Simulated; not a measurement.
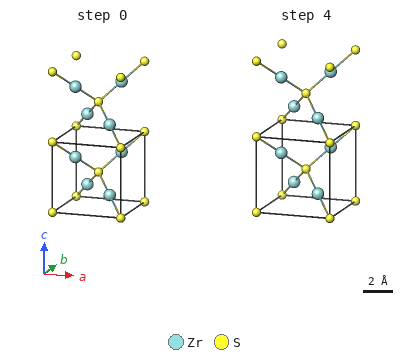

The structure of solid Zr2S (a generated structure, set up in Pn-3m) (coarse preliminary run) before (left) and after (right) a relaxation, at one scale.

Style: ball-and-stick. Shown: the cell of the calculation, repeated 1 × 1 × 2 with one cell outlined, slightly off an axis.

Theory: DFT PBE, scalar-relativistic, plane waves, PAW. Set-up: plane-wave cutoff 420 eV; k-point mesh 4 × 4 × 4; occupations gaussian; smearing width 0.1 eV; no spin polarisation; cell and atoms relaxed; force threshold 0.04 eV/Å; at most 70 steps.

Question: What changed between the two?

Answer: No atom moves by more than 0.005 Å relative to the cell. Cell: a = b = c 5.090 → 5.473 Å (+7.5 %). Volume +24.3 %. Near-neighbour distances that change, for instance: S–Zr 2.204 → 2.370 Å. The space group stays Pn-3m (No. 224). After 3 accepted moves (4 points after the start) the energy has fallen by 365 meV per atom. All forces vanish by symmetry, so only the cell relaxes. The pressure goes from 25.82 to 0.19 GPa. At 1 point the geometry stayed and the basis and grid were re-selected for the new cell (energy shift of 1.4 meV per atom at most each time).

Timing: a run of the PBE cell relaxation behind this (6 atoms in its input) took 19 s of wall time on one thread of Arm Neoverse V2, with a peak memory of 0.4 GiB. The command was `dft run input.yaml --threads 1 --pin off --max-ram 2560MiB --backend cpu --events-out ev --progress --plain --runs-dir out`. The host was shared, and the program was a development build.
